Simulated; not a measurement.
TiO

```yaml
crystal:
  lattice:
    - [4.97129, 0.00000, 0.00000]
    - [0.00000, 0.00000, -4.97129]
    - [0.00000, 4.97129, 0.00000]
  atoms:
    - { symbol: Ti, position: [0.50000, 0.50000, 0.00000] }
    - { symbol: Ti, position: [0.00000, 0.50000, 0.50000] }
    - { symbol: Ti, position: [0.00000, 0.00000, 0.00000] }
    - { symbol: Ti, position: [0.50000, 0.00000, 0.50000] }
    - { symbol: O, position: [0.25000, 0.75000, 0.25000] }
    - { symbol: O, position: [0.75000, 0.75000, 0.75000] }
    - { symbol: O, position: [0.75000, 0.25000, 0.25000] }
    - { symbol: O, position: [0.25000, 0.25000, 0.75000] }
```

Space group F-43m; a generated structure, not necessarily the stable one; built by placing these elements on a known structure type; computed pressure about −23 GPa in this cell.

The calculation used an electronic-structure code, Kohn-Sham DFT of a periodic cell, PBE, built-in PAW.

> What can the converged valence pseudo-density and electron localisation function tell about the bonding?

Ti–O (2.15 Å): ρ at the midpoint is about 0.44 e/Å³; the ELF peaks at about 0.85 in the valence shell of O, 0.6 Å from its nucleus, and is about 0.15 at the midpoint; no shared electron pair shows on this line.
The ELF has a maximum of about 0.70 in the space between the atoms, 2.1 Å from four Ti atoms, on no atom or two-centre bond.

> Metal or insulator at this level of theory?

It has no gap at the Fermi level in this calculation; for some compounds with open d or f shells that is a failure of the functional, or of the magnetic order tried, and not a property.

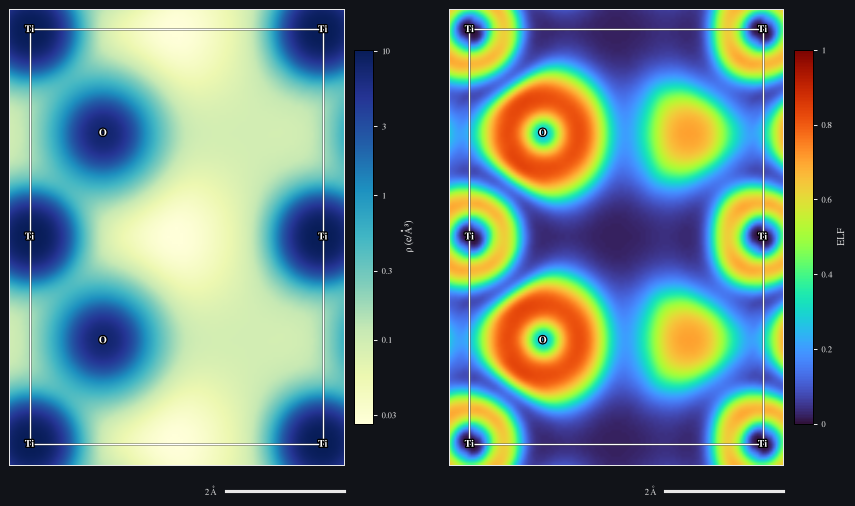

Computed valence pseudo-density and electron localisation function on the (110) plane of the conventional cell, in this order. 

In a PAW calculation such maps are meaningful between the atoms, not at the nuclei.

Cost: a run of the PBE single point behind this (2 atoms in its input) took 1.2 s of wall time on one thread of Intel Xeon at 2.3 GHz, with a peak memory of 0.32 GiB. Launch command: `dft run input.yaml --threads 1 --pin off --max-ram 3584MiB --backend cpu --events-out ev --progress --plain --runs-dir out`. The host was shared, and the program was a development build.
